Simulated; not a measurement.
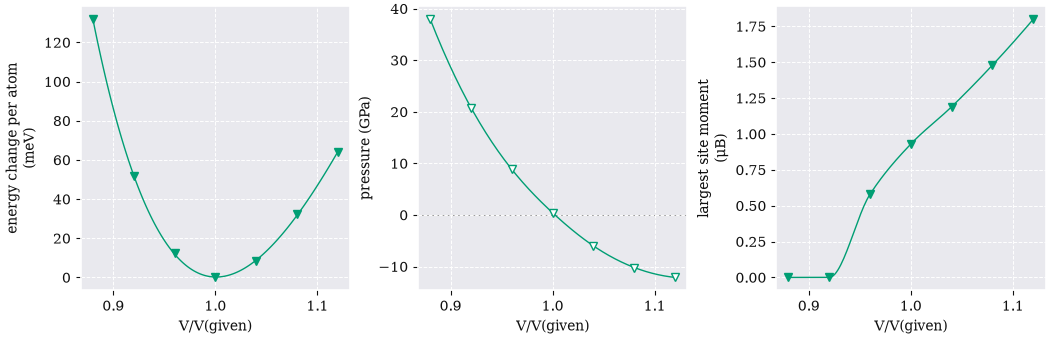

The plot gives the computed energy change per atom, pressure and largest site moment against V/V(given) for Mn, space group P6_3/mmc (No. 194).

Cell as given: a = 2.508 Å, b = 2.508 Å, c = 8.148 Å, α = 90.00°, β = 90.00°, γ = 120.00°; 4 atoms.

Calculation: plane-wave DFT, scalar-relativistic PAW made under PBE with cores redone for the functional, no dispersion; the given relaxed cell is scaled uniformly, energy at zero smearing counts from the unscaled cell, pressure at the given Fermi-Dirac smearing is positive in compression. Level: RPBE, spin-polarised.

- wave cutoff: 420 eV
- smearing width: 0.05 eV
- k mesh: 16×16×5

V(given) is 11.10 Å³/atom.

Tabulate the plotted points.

| V/V(given) | energy change per atom (meV) | pressure (GPa) | largest site moment (μB) |
| --- | --- | --- | --- |
| 0.88 | 132 | 37.96 | 0.00 |
| 0.92 | 52 | 20.80 | 0.00 |
| 0.96 | 13 | 8.83 | 0.58 |
| 1.00 | 0 | 0.41 | 0.93 |
| 1.04 | 8 | −6.00 | 1.19 |
| 1.08 | 32 | −10.19 | 1.48 |
| 1.12 | 64 | −12.11 | 1.80 |

Note: search for a lower magnetic state is off.

Time and hardware: 7 timed runs behind this (RPBE equation of state; inputs of 4 atoms) needed 19 to 42 s of wall time each (median 21 s), on 2 threads of Arm Neoverse V1. Launch command: `dft run input.yaml --threads 2 --pin off --max-ram 5120MiB --backend cpu --events-out ev --progress --plain --runs-dir out`. The hosts were shared, and the program was a development build.
